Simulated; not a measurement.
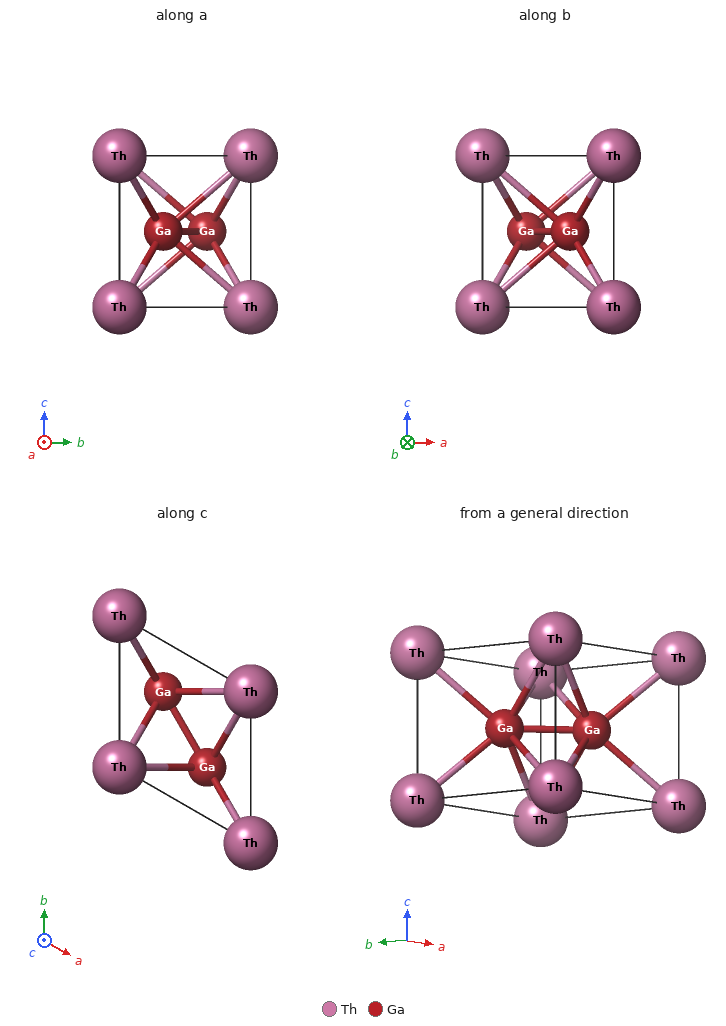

The crystal in a ball-and-stick representation, seen along the a axis, along the b axis, along the c axis and from a general direction. Thin lines show the conventional unit cell, with boundary atoms drawn in all their periodic places.

Cell dimensions are a = 4.21 Å, b = 4.21 Å, c = 4.20 Å, α = 90.00°, β = 90.00°, γ = 120.00°.

### What is the chemical formula?

ThGa₂. The cell holds 1 Th, 2 Ga, counting shared atoms by their share.

### What space-group symmetry does the structure have?

P6/mmm (No. 191), with Th on 1a and Ga on 2d.

### Identify the structure type.

AlB₂ type.

### What do the bonds build: molecules, chains, layers or a framework?

The bonds build a three-dimensional framework.

The cell started as a structure type known for this compound. It was relaxed at fixed volume with the program, DFT LDA, scalar-relativistic, plane waves, PAW.

Run time: the LDA fixed-volume relaxation behind this (3 atoms in its input) needed 7.2 s of wall time on 4 threads of Arm Neoverse N1, with a peak memory of 0.46 GiB. The host was shared, so the time is rough. The program was a development build.
